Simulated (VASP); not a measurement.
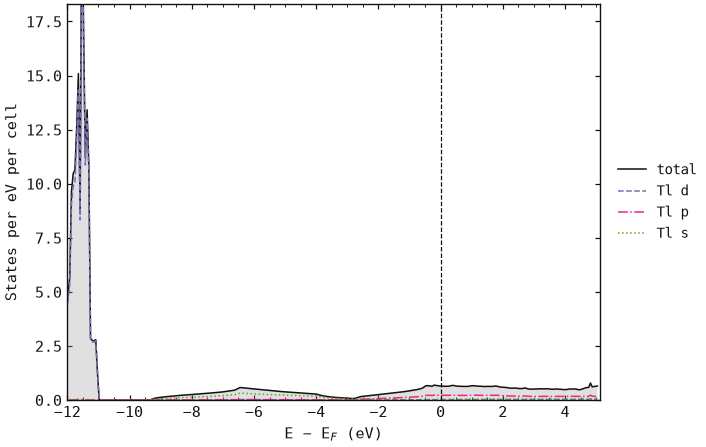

Density of states. Energies are counted from the Fermi level. The partial curves are projected inside the PAW spheres; the rest of the total lies in parts that aren't drawn and between the spheres.

System: simple cubic Tl, space group Pm-3m, 1 atom in the cell.

```cif
data_structure
_symmetry_space_group_name_H-M 'Pm-3m'
_symmetry_Int_Tables_number 221
_cell_length_a 3.2510
_cell_length_b 3.2510
_cell_length_c 3.2510
_cell_angle_alpha 90.000
_cell_angle_beta 90.000
_cell_angle_gamma 90.000
_cell_volume 34.36
loop_
_atom_site_label
_atom_site_type_symbol
_atom_site_symmetry_multiplicity
_atom_site_Wyckoff_symbol
_atom_site_fract_x
_atom_site_fract_y
_atom_site_fract_z
_atom_site_occupancy
Tl1 Tl 1 a 0.00000 0.00000 0.00000 1
```

VASP 6.6.1; PBE, VASP PAW PBE potentials, release 64 (Tl_d), no spin polarisation, no spin-orbit coupling, 13×13×13 k mesh in the self-consistent step, 520 eV cutoff, Fermi-Dirac smearing of 0.08 eV.

Q: What is the density of states at the Fermi level?

A: It is a metal. The density of states at the Fermi level is about 0.65 per eV and cell (mean within 0.25 eV).

The density of states was taken on a 20×20×20 mesh with the tetrahedron method. Spin-orbit coupling is left out, which matters for Tl. This isn't the form of Tl at room conditions, which is hcp.

The VASP run behind this took 33 s of wall time on one MPI rank of Intel Xeon Platinum 8488C (Sapphire Rapids). Command: `mpirun -np 1 vasp_std > vasp.out`. The host was shared, so the time is rough.
